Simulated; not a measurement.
Single-point calculation, with input and output: Al₁₄₄N₁₄₄ (part 3 of 3)

Al₁₄₄N₁₄₄ (288 atoms in the cell); DFT, HSE06, PAW, plane waves; cutoff 420 eV, 1×1×1 k-mesh, Fermi–Dirac smearing of 0.01 eV. The structure was built on a prototype by a generator.

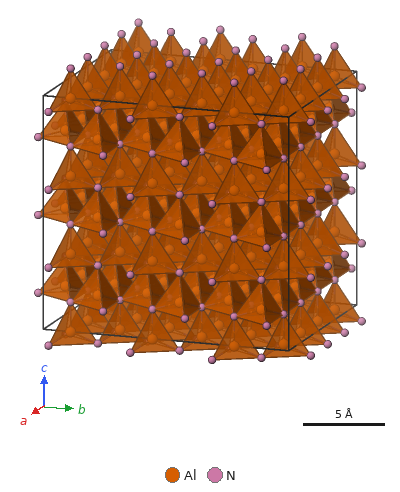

*The input geometry (polyhedral view of the cell of the calculation, seen slightly off an axis; polyhedra are completed across the faces of the cell).*

**Output, continued**
```
  atom 206  N     -0.00000000    -0.01366684     0.00205873
  atom 207  N     -0.00000000    -0.01366684     0.00205873
  atom 208  N     -0.00000000    -0.01366684     0.00205873
  atom 209  N     -0.00000000    -0.01366684     0.00205873
  atom 210  N     -0.00000000    -0.01366684     0.00205873
  atom 211  N     -0.00000000    -0.01366684     0.00205873
  atom 212  N     -0.00000000    -0.01366684     0.00205873
  atom 213  N     -0.00000000    -0.01366684     0.00205873
  atom 214  N     -0.00000000    -0.01366684     0.00205873
  atom 215  N     -0.00000000    -0.01366684     0.00205873
  atom 216  N     -0.00000000    -0.01366684     0.00205873
  atom 217  N      0.00000000     0.01366684     0.00205873
  atom 218  N      0.00000000     0.01366684     0.00205873
  atom 219  N      0.00000000     0.01366684     0.00205873
  atom 220  N      0.00000000     0.01366684     0.00205873
  atom 221  N      0.00000000     0.01366684     0.00205873
  atom 222  N      0.00000000     0.01366684     0.00205873
  atom 223  N     -0.00000000     0.01366684     0.00205873
  atom 224  N     -0.00000000     0.01366684     0.00205873
  atom 225  N     -0.00000000     0.01366684     0.00205873
  atom 226  N      0.00000000     0.01366684     0.00205873
  atom 227  N      0.00000000     0.01366684     0.00205873
  atom 228  N      0.00000000     0.01366684     0.00205873
  atom 229  N      0.00000000     0.01366684     0.00205873
  atom 230  N      0.00000000     0.01366684     0.00205873
  atom 231  N      0.00000000     0.01366684     0.00205873
  atom 232  N      0.00000000     0.01366684     0.00205873
  atom 233  N      0.00000000     0.01366684     0.00205873
  atom 234  N      0.00000000     0.01366684     0.00205873
  atom 235  N     -0.00000000     0.01366684     0.00205873
  atom 236  N     -0.00000000     0.01366684     0.00205873
  atom 237  N     -0.00000000     0.01366684     0.00205873
  atom 238  N     -0.00000000     0.01366684     0.00205873
  atom 239  N     -0.00000000     0.01366684     0.00205873
  atom 240  N     -0.00000000     0.01366684     0.00205873
  atom 241  N     -0.00000000     0.01366684     0.00205873
  atom 242  N     -0.00000000     0.01366684     0.00205873
  atom 243  N     -0.00000000     0.01366684     0.00205873
  atom 244  N      0.00000000     0.01366684     0.00205873
  atom 245  N      0.00000000     0.01366684     0.00205873
  atom 246  N      0.00000000     0.01366684     0.00205873
  atom 247  N      0.00000000     0.01366684     0.00205873
  atom 248  N      0.00000000     0.01366684     0.00205873
  atom 249  N      0.00000000     0.01366684     0.00205873
  atom 250  N      0.00000000     0.01366684     0.00205873
  atom 251  N      0.00000000     0.01366684     0.00205873
  atom 252  N      0.00000000     0.01366684     0.00205873
  atom 253  N      0.00000000     0.01366684     0.00205873
  atom 254  N      0.00000000     0.01366684     0.00205873
  atom 255  N      0.00000000     0.01366684     0.00205873
  atom 256  N      0.00000000     0.01366684     0.00205873
  atom 257  N      0.00000000     0.01366684     0.00205873
  atom 258  N      0.00000000     0.01366684     0.00205873
  atom 259  N     -0.00000000     0.01366684     0.00205873
  atom 260  N     -0.00000000     0.01366684     0.00205873
  atom 261  N     -0.00000000     0.01366684     0.00205873
  atom 262  N     -0.00000000     0.01366684     0.00205873
  atom 263  N     -0.00000000     0.01366684     0.00205873
  atom 264  N     -0.00000000     0.01366684     0.00205873
  atom 265  N     -0.00000000     0.01366684     0.00205873
  atom 266  N     -0.00000000     0.01366684     0.00205873
  atom 267  N     -0.00000000     0.01366684     0.00205873
  atom 268  N      0.00000000     0.01366684     0.00205873
  atom 269  N      0.00000000     0.01366684     0.00205873
  atom 270  N      0.00000000     0.01366684     0.00205873
  atom 271  N      0.00000000     0.01366684     0.00205873
  atom 272  N      0.00000000     0.01366684     0.00205873
  atom 273  N      0.00000000     0.01366684     0.00205873
  atom 274  N     -0.00000000     0.01366684     0.00205873
  atom 275  N      0.00000000     0.01366684     0.00205873
  atom 276  N     -0.00000000     0.01366684     0.00205873
  atom 277  N     -0.00000000     0.01366684     0.00205873
  atom 278  N     -0.00000000     0.01366684     0.00205873
  atom 279  N     -0.00000000     0.01366684     0.00205873
  atom 280  N     -0.00000000     0.01366684     0.00205873
  atom 281  N     -0.00000000     0.01366684     0.00205873
  atom 282  N     -0.00000000     0.01366684     0.00205873
  atom 283  N      0.00000000     0.01366684     0.00205873
  atom 284  N      0.00000000     0.01366684     0.00205873
  atom 285  N      0.00000000     0.01366684     0.00205873
  atom 286  N      0.00000000     0.01366684     0.00205873
  atom 287  N      0.00000000     0.01366684     0.00205873
  atom 288  N      0.00000000     0.01366684     0.00205873
  max |Σ_I F_I| component: 4.04e-4 eV/Å
--- Band table (eV) ---
  k-point 0: bands = ["-10.4270", "-10.0591", "-10.0591", "-9.9865", "-9.9865", "-9.8176", "-9.8176", "-9.6412", "-9.6412", "-9.6412", ... 654 levels left out ..., "14.1033", "14.1033", "14.1033", "14.3272", "14.3272", "14.3498", "14.4939", "14.4939", "14.4986", "14.4986", "14.4986", "14.4986", "14.4986", "14.4986", "14.4986", "14.4986", "14.6578", "14.6578", "14.6578", "14.6578", "14.6738", "14.6738", "14.6738", "14.6738", "14.6738", "14.6738", "14.6738", "14.6738", "15.1121",
      "15.1121", "15.1121", "15.1121", "15.2771", "15.2771", "15.2771", "15.2771", "15.3151", "15.3151", "15.3151", "15.3151", "15.3251", "15.3251", "15.3251", "15.3251", "15.3353", "15.3353", "15.3353", "15.3353", "15.4677", "15.4677", "15.5564", "15.5564", "15.7013", "15.7013", "15.7013", "15.7013", "15.7239", "15.7239", "15.7788", "15.7788", "15.9463", "16.0394", "16.0394", "16.1053", "16.1053", "16.1053", "16.1053", "16.1164", "16.1164",
      "16.1164", "16.1164", "16.4670", "16.4670", "16.4670", "16.4670", "16.4835", "16.4835", "16.4955", "16.4955", "16.4955", "16.4955", "16.5561", "16.5561", "16.5561", "16.5561", "16.5950", "16.5950", "16.5950", "16.5950", "16.5950", "16.5950", "16.5950", "16.5950", "16.6895", "16.6895", "16.6895", "16.6895", "16.6944", "16.6944", "16.6945", "16.6945", "16.6945", "16.6945", "16.6945", "16.6945", "16.6945", "16.6945", "16.7059", "16.7059",
      "16.7059", "16.7059", "16.7251", "16.7251", "16.7953", "16.7953", "16.7953", "16.7953", "16.8123", "16.8123", "16.8360", "16.8360", "16.8360", "16.8360", "16.8360", "16.8360", "16.8360", "16.8360", "16.9880", "16.9880", "17.1682", "17.1682", "17.1682", "17.1682", "17.1824", "17.1824", "17.1824", "17.1824", "17.2022", "17.2022", "17.5095", "17.5095", "17.5095", "17.5095", "17.5095", "17.5095", "17.5095", "17.5095", "17.5643", "17.5643",
      "17.5643", "17.5643", "17.5810", "17.5810", "17.5828", "17.5828", "17.6208", "17.6208", "17.6208", "17.6208", "17.6482", "17.6482", "17.7420", "17.7420", "17.7459", "17.7459", "17.7459", "17.7459", "17.7459", "17.7459", "17.7459", "17.7459", "17.8668", "17.8668", "17.8668", "17.8668", "17.8668", "17.8668", "17.8668", "17.8668", "17.9158", "17.9158", "17.9158", "17.9158", "18.0127", "18.0127", "18.0127", "18.0127", "18.1053", "18.1053",
      "18.1649", "18.1649", "18.1649", "18.1649", "18.2359", "18.2467", "18.2467", "18.4371", "18.4371", "18.4371", "18.4371"]
--- Löwdin populations: 288 sites ---
  site symbol       q [e]
     0     Al      1.8663
     1     Al      1.8663
     2     Al      1.8663
     3     Al      1.8663
     4     Al      1.8663
     5     Al      1.8663
     6     Al      1.8663
     7     Al      1.8663
     8     Al      1.8663
     9     Al      1.8663
    10     Al      1.8663
    11     Al      1.8663
    12     Al      1.8663
    13     Al      1.8663
    14     Al      1.8663
    15     Al      1.8663
    16     Al      1.8663
    17     Al      1.8663
    18     Al      1.8663
    19     Al      1.8663
    20     Al      1.8663
    21     Al      1.8663
    22     Al      1.8663
    23     Al      1.8663
    24     Al      1.8663
    25     Al      1.8663
    26     Al      1.8663
    27     Al      1.8663
    28     Al      1.8663
    29     Al      1.8663
    30     Al      1.8663
    31     Al      1.8663
    32     Al      1.8663
    33     Al      1.8663
    34     Al      1.8663
    35     Al      1.8663
    36     Al      1.8663
    37     Al      1.8663
    38     Al      1.8663
    39     Al      1.8663
    40     Al      1.8663
    41     Al      1.8663
    42     Al      1.8663
    43     Al      1.8663
    44     Al      1.8663
    45     Al      1.8663
    46     Al      1.8663
    47     Al      1.8663
    48     Al      1.8663
    49     Al      1.8663
    50     Al      1.8663
    51     Al      1.8663
    52     Al      1.8663
    53     Al      1.8663
    54     Al      1.8663
    55     Al      1.8663
    56     Al      1.8663
    57     Al      1.8663
    58     Al      1.8663
    59     Al      1.8663
    60     Al      1.8663
    61     Al      1.8663
    62     Al      1.8663
    63     Al      1.8663
    64     Al      1.8663
    65     Al      1.8663
    66     Al      1.8663
    67     Al      1.8663
    68     Al      1.8663
    69     Al      1.8663
    70     Al      1.8663
    71     Al      1.8663
    72     Al      1.8663
    73     Al      1.8663
    74     Al      1.8663
    75     Al      1.8663
    76     Al      1.8663
    77     Al      1.8663
    78     Al      1.8663
    79     Al      1.8663
    80     Al      1.8663
    81     Al      1.8663
    82     Al      1.8663
    83     Al      1.8663
    84     Al      1.8663
    85     Al      1.8663
    86     Al      1.8663
    87     Al      1.8663
    88     Al      1.8663
    89     Al      1.8663
    90     Al      1.8663
    91     Al      1.8663
    92     Al      1.8663
    93     Al      1.8663
    94     Al      1.8663
    95     Al      1.8663
    96     Al      1.8663
    97     Al      1.8663
    98     Al      1.8663
    99     Al      1.8663
   100     Al      1.8663
   101     Al      1.8663
   102     Al      1.8663
   103     Al      1.8663
   104     Al      1.8663
   105     Al      1.8663
   106     Al      1.8663
   107     Al      1.8663
   108     Al      1.8663
   109     Al      1.8663
   110     Al      1.8663
   111     Al      1.8663
   112     Al      1.8663
   113     Al      1.8663
   114     Al      1.8663
   115     Al      1.8663
   116     Al      1.8663
   117     Al      1.8663
   118     Al      1.8663
   119     Al      1.8663
   120     Al      1.8663
   121     Al      1.8663
   122     Al      1.8663
   123     Al      1.8663
   124     Al      1.8663
   125     Al      1.8663
   126     Al      1.8663
   127     Al      1.8663
   128     Al      1.8663
   129     Al      1.8663
   130     Al      1.8663
   131     Al      1.8663
   132     Al      1.8663
   133     Al      1.8663
   134     Al      1.8663
   135     Al      1.8663
   136     Al      1.8663
   137     Al      1.8663
   138     Al      1.8663
   139     Al      1.8663
   140     Al      1.8663
   141     Al      1.8663
   142     Al      1.8663
   143     Al      1.8663
   144      N      6.0637
   145      N      6.0637
   146      N      6.0637
   147      N      6.0637
   148      N      6.0637
   149      N      6.0637
   150      N      6.0637
   151      N      6.0637
   152      N      6.0637
   153      N      6.0637
   154      N      6.0637
   155      N      6.0637
   156      N      6.0637
   157      N      6.0637
   158      N      6.0637
   159      N      6.0637
   160      N      6.0637
   161      N      6.0637
   162      N      6.0637
   163      N      6.0637
   164      N      6.0637
   165      N      6.0637
   166      N      6.0637
   167      N      6.0637
   168      N      6.0637
   169      N      6.0637
   170      N      6.0637
   171      N      6.0637
   172      N      6.0637
   173      N      6.0637
   174      N      6.0637
   175      N      6.0637
   176      N      6.0637
   177      N      6.0637
   178      N      6.0637
   179      N      6.0637
   180      N      6.0637
   181      N      6.0637
   182      N      6.0637
   183      N      6.0637
   184      N      6.0637
   185      N      6.0637
   186      N      6.0637
   187      N      6.0637
   188      N      6.0637
   189      N      6.0637
   190      N      6.0637
   191      N      6.0637
   192      N      6.0637
   193      N      6.0637
   194      N      6.0637
   195      N      6.0637
   196      N      6.0637
   197      N      6.0637
   198      N      6.0637
   199      N      6.0637
   200      N      6.0637
   201      N      6.0637
   202      N      6.0637
   203      N      6.0637
   204      N      6.0637
   205      N      6.0637
   206      N      6.0637
   207      N      6.0637
   208      N      6.0637
   209      N      6.0637
   210      N      6.0637
   211      N      6.0637
   212      N      6.0637
   213      N      6.0637
   214      N      6.0637
   215      N      6.0637
   216      N      6.0637
   217      N      6.0637
   218      N      6.0637
   219      N      6.0637
   220      N      6.0637
   221      N      6.0637
   222      N      6.0637
   223      N      6.0637
   224      N      6.0637
   225      N      6.0637
   226      N      6.0637
   227      N      6.0637
   228      N      6.0637
   229      N      6.0637
   230      N      6.0637
   231      N      6.0637
   232      N      6.0637
   233      N      6.0637
   234      N      6.0637
   235      N      6.0637
   236      N      6.0637
   237      N      6.0637
   238      N      6.0637
   239      N      6.0637
   240      N      6.0637
   241      N      6.0637
   242      N      6.0637
   243      N      6.0637
   244      N      6.0637
   245      N      6.0637
   246      N      6.0637
   247      N      6.0637
   248      N      6.0637
   249      N      6.0637
   250      N      6.0637
   251      N      6.0637
   252      N      6.0637
   253      N      6.0637
   254      N      6.0637
   255      N      6.0637
   256      N      6.0637
   257      N      6.0637
   258      N      6.0637
   259      N      6.0637
   260      N      6.0637
   261      N      6.0637
   262      N      6.0637
   263      N      6.0637
   264      N      6.0637
   265      N      6.0637
   266      N      6.0637
   267      N      6.0637
   268      N      6.0637
   269      N      6.0637
   270      N      6.0637
   271      N      6.0637
   272      N      6.0637
   273      N      6.0637
   274      N      6.0637
   275      N      6.0637
   276      N      6.0637
   277      N      6.0637
   278      N      6.0637
   279      N      6.0637
   280      N      6.0637
   281      N      6.0637
   282      N      6.0637
   283      N      6.0637
   284      N      6.0637
   285      N      6.0637
   286      N      6.0637
   287      N      6.0637
  spilling = 0.008747 (of n_electrons = 1152.000000)
```

**Summary**

```json
{"quantity": "outcome", "value": "converged"}
{"quantity": "space group (tolerance 0.01 Å)", "value": "P6₃mc (186)"}
{"quantity": "electrons treated", "value": "1152"}
{"quantity": "free energy", "value": "−133157.7003 eV"}
{"quantity": "Fermi energy", "value": "8.996 eV"}
{"quantity": "largest force (length of the vector)", "value": "0.014 eV/Å"}
{"quantity": "wall time", "value": "5.3 min (CPU time 24 min)"}
{"quantity": "peak memory", "value": "14 GiB"}
```

Warnings of the run: the structure was made exactly symmetric. The k-point mesh may be coarse for a cell of this size, so the results may not be converged.
